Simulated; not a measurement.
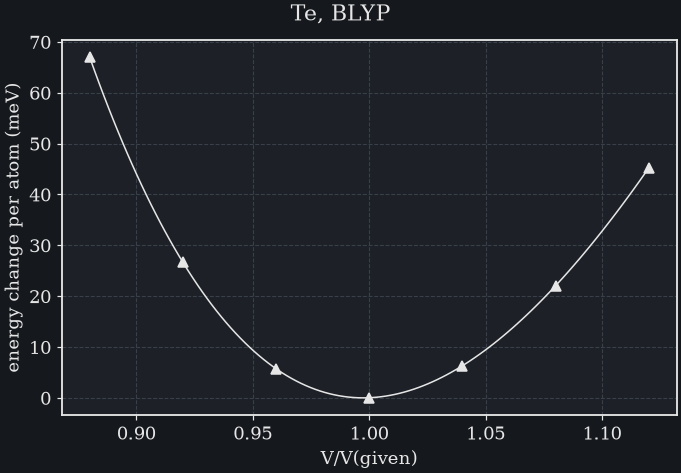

The figure shows the energy change per atom against V/V(given) for Te, space group Fm-3m (No. 225).

Structure:
```yaml
crystal:
  lattice:
    - [0.00000, 2.52038, 2.52038]
    - [2.52038, 0.00000, 2.52038]
    - [2.52038, 2.52038, 0.00000]
  atoms:
    - { symbol: Te, position: [0.00000, 0.00000, 0.00000] }
```

Method: plane-wave DFT, scalar-relativistic PAW made under PBE with cores redone for the functional, no dispersion; the given relaxed cell is scaled uniformly, energy at zero smearing counts from the unscaled cell, pressure at the given Fermi-Dirac smearing is positive in compression. Level: BLYP, no spin polarisation.

- wave cutoff: 420 eV
- smearing width: 0.1 eV
- k mesh: 12×12×12

V(given) is 32.02 Å³/atom.

This calculation gives: equilibrium volume 31.94 Å³/atom and bulk modulus 37.8 GPa.

Now the level changes from BLYP to PBEsol, each curve being scaled from that level's own relaxed cell. The second calculation uses k mesh 13×13×13. How do these quantities change?

The equilibrium volume falls from 31.94 to 26.69 Å³/atom (−16 %) and the bulk modulus rises from 37.8 to 63.9 GPa (+69 %).

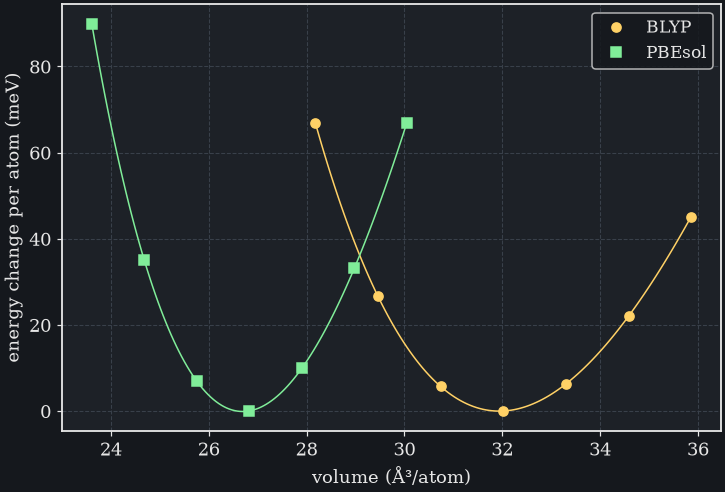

The two results together.

V0 and the bulk modulus come from third-order Birch–Murnaghan fits.

Wall times: BLYP equation of state (7 runs), 0.48 to 0.74 s each on 2 threads of AMD EPYC 9R45 (Zen 5); PBEsol equation of state (7 runs), 0.83 to 1.1 s each on 2 threads of Intel Xeon Platinum 8488C (Sapphire Rapids). Each time covers all that its run computed. The hosts were shared with other jobs. The program was a development build.
